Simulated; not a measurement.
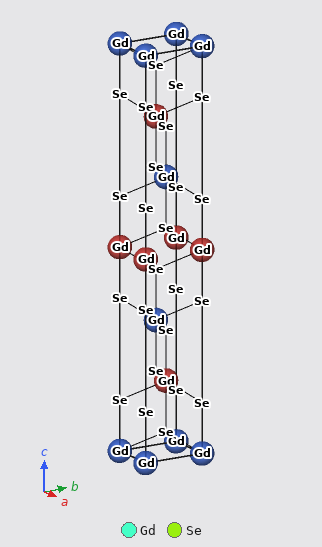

The picture shows: GdSe2. Isosurfaces of the magnetisation density (up minus down) at +1 (blue) and −1 e/Å³ (red), seen slightly off an axis. Sticks mark near contacts.

Space group Fm-3m (the run itself found R-3m); started from the fluorite prototype, which need not be the ambient phase; Hubbard U of 6 eV on Gd f only; spin-polarised.

Method: DFT PBE+U, scalar-relativistic, plane waves, PAW.

The density is the valence pseudo-density of a PAW calculation; it isn't the true density close to the nuclei.

Describe the spin distribution.

Answer. The largest spin moments sit on Gd: +7.0 μB (×3) and −7.0 μB (×3) in one cell of 18 atoms: antiferromagnetic in this solution, which needn't be the ground state, with some nearest magnetic neighbours parallel and some opposed. The cell of the calculation (6 atoms) carries 0.0 μB of net spin moment.

Run time: the PBE+U single point behind this (6 atoms in its input) took 32 s of wall time on 2 threads of Arm Neoverse V2, with a peak memory of 1 GiB. The host was shared, and the program was a development build.
